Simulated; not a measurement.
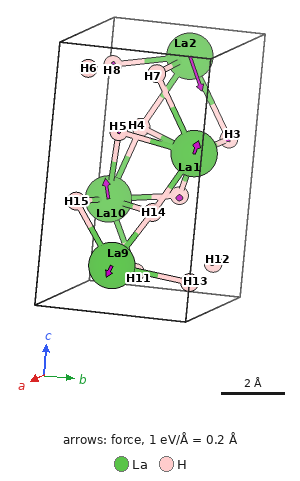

Starting geometry of solid LaH3 (built on the BiI3-148 type type) with the computed forces as purple arrows. Style: ball-and-stick. Shown: the cell of the calculation, reduced to other axes, slightly off an axis. Lengths and directions refer to the drawn axes.

Case: shaken.

These are results of DFT, PBEsol, plane waves, PAW, not measurements.

The input:
```yaml
crystal:
  lattice:
    - [2.5045497499, 1.3628193056, 4.0652973853]
    - [-2.4254342122, 1.3555578154, 4.0194178403]
    - [0.0665382676, -5.7648862555, 8.2007241051]
  atoms:
    - { symbol: La, position: [0.7544105167, 0.7499168797, 0.3977601287] }
    - { symbol: La, position: [0.3036845039, 0.2561667312, 0.0830029908] }
    - { symbol: H, position: [0.7205659494, 0.3170130647, 0.3885282047] }
    - { symbol: H, position: [0.2962362815, 0.7043325802, 0.3725145412] }
    - { symbol: H, position: [0.3070706459, 0.2785279981, 0.343821774] }
    - { symbol: H, position: [0.7744964875, 0.2682776112, 0.1198126836] }
    - { symbol: H, position: [0.3351527189, 0.7416689412, 0.1130558461] }
    - { symbol: H, position: [0.7524616635, 0.7250872501, 0.1533374599] }
    - { symbol: La, position: [0.7551062093, 0.7922562984, 0.8460960216] }
    - { symbol: La, position: [0.187619644, 0.265255356, 0.6590082187] }
    - { symbol: H, position: [0.713365531, 0.2560281165, 0.9316838337] }
    - { symbol: H, position: [0.2505735657, 0.7658111452, 0.8516164494] }
    - { symbol: H, position: [0.1939229685, 0.2578148583, 0.8727354814] }
    - { symbol: H, position: [0.7464787425, 0.266692658, 0.6345248578] }
    - { symbol: H, position: [0.2583791938, 0.7503132417, 0.6199832429] }
    - { symbol: H, position: [0.7537885792, 0.7420602214, 0.6105223841] }
kpoints:
  mp_grid: { grid: [4, 4, 4] }
hamiltonian:
  xc: pbesol
scf:
  occupations: { method: fermi_dirac, width: 0.05 }
relax:
  f_tol: 0.01
  cell: {}
  max_steps: 120
```

### What follows when this structure is relaxed?

It isn't relaxed: the largest force vector, on La2, is 6.17 eV/Å. The final displacements follow the starting forces only in part (cosine between the two patterns 0.71). The energy falls by 212 meV per atom in 5 accepted moves (6 points after the start). Largest force component: 5.4 eV/Å at the start, 0.00051 eV/Å at the end. Pressure: 3.79 GPa at the start and −0.01 GPa at the end. The SCF was repeated once at an unchanged geometry on a basis and grid sized afresh for the cell, which shifted the energy by less than 0.05 meV per atom at most. H11 moves most relative to the cell: 0.48 Å roughly along [1 0 1]. Largest moves by element: H 0.48 Å, La 0.36 Å. Cell: a 4.886 → 4.927 Å (+0.8 %), b 4.930 → 4.927 Å (−0.1 %), c 8.484 → 8.523 Å (+0.5 %), α 90.2° → 90.0°, β 105.4° → 106.8°, γ 119.2° → 120.0°. Volume −0.5 %. Some distances before and after: La2–H11 1.805 → 2.461 Å, La2–H3 2.964 → 2.461 Å, La1–La2 3.942 → 3.482 Å, H8–La9 2.920 → 2.462 Å. Among the angles between lasting bonds that change: La9–H11–La9 148.1° → 180.0°, La2–H8–La2 153.9° → 180.0°, La2–H11–La10 158.6° → 180.0°. The space group (tolerance 0.01 Å) goes from P1 (No. 1) to Pm-3m (No. 221).

The PBEsol relaxation behind this (16 atoms in its input) took 72 s of wall time on one NVIDIA H100 GPU, with 2 threads of AMD EPYC 7R13 (Zen 3). The host was shared, so the time is rough. The program was a development build.
